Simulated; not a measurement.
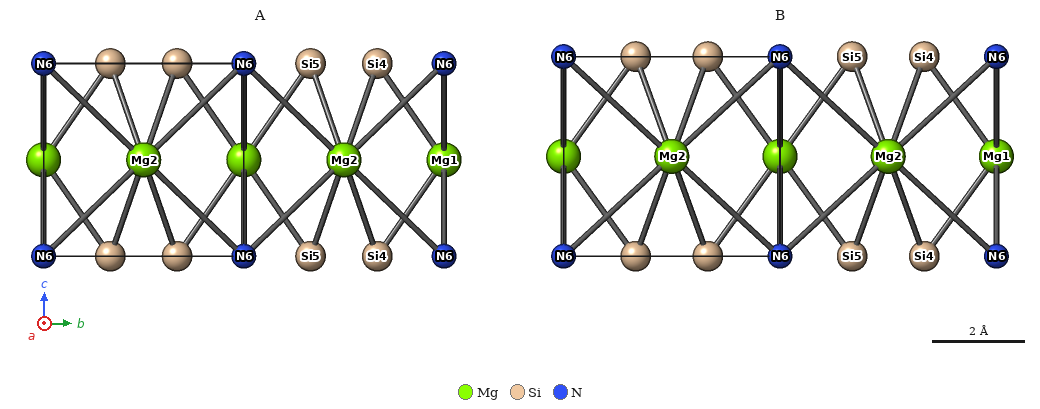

Two geometries of crystalline Mg₃Si₂N (a generated structure, set up in P6/mmm) (coarse preliminary run), drawn at one scale. One is the start of a relaxation, the other its converged end. Style: ball-and-stick. Shown: the cell of the calculation, repeated 1 × 2 × 1 with one cell outlined, along the a axis.

These are results of DFT PBE, scalar-relativistic, plane waves, PAW, not measurements. Settings: plane-wave cutoff 420 eV; k-point mesh 6 × 6 × 4; occupations gaussian; smearing width 0.1 eV; no spin polarisation; cell and atoms relaxed; force threshold 0.04 eV/Å; at most 70 steps.

Which one is relaxed?

Answer. Structure B is the relaxed one. After 4 accepted moves (6 points after the start) the energy has fallen by 0.689 eV per cell of the calculation. All forces vanish by symmetry, so only the cell relaxes. Pressure: 13.16 GPa at the start and 0.04 GPa at the end. At 2 points the geometry stayed and the basis and grid were re-selected for the new cell (energy shift of 28.9 meV per cell of the calculation at most each time). No atom moves by more than 0.005 Å relative to the cell. The volume changes by +21.0 %, with a = b 5.074 → 5.483 Å (+8.1 %), c 4.228 → 4.379 Å (+3.6 %). Some distances before and after: Mg–N 3.302 → 3.509 Å, Mg–Mg 2.537 → 2.742 Å, Mg–Si 2.572 → 2.702 Å. Bond angles that change, for instance: Si–Mg–Si 110.6° → 108.3°, Mg–Si–Mg 110.6° → 108.3°, Si–Mg–Si 69.4° → 71.7°. The space group stays P6/mmm (No. 191).

Limits of the set-up: the k-point mesh may be coarse for a cell with partly filled bands.

Cost: the PBE cell relaxation behind this (6 atoms in its input) needed 55 s of wall time on one thread of Intel Xeon at 2.5 GHz (Skylake/Cascade Lake), with a peak memory of 0.41 GiB. Launch command: `dft run input.yaml --threads 1 --pin off --max-ram 2560MiB --backend cpu --events-out ev --progress --plain --runs-dir out`. The host was shared with other jobs. The program was a development build.
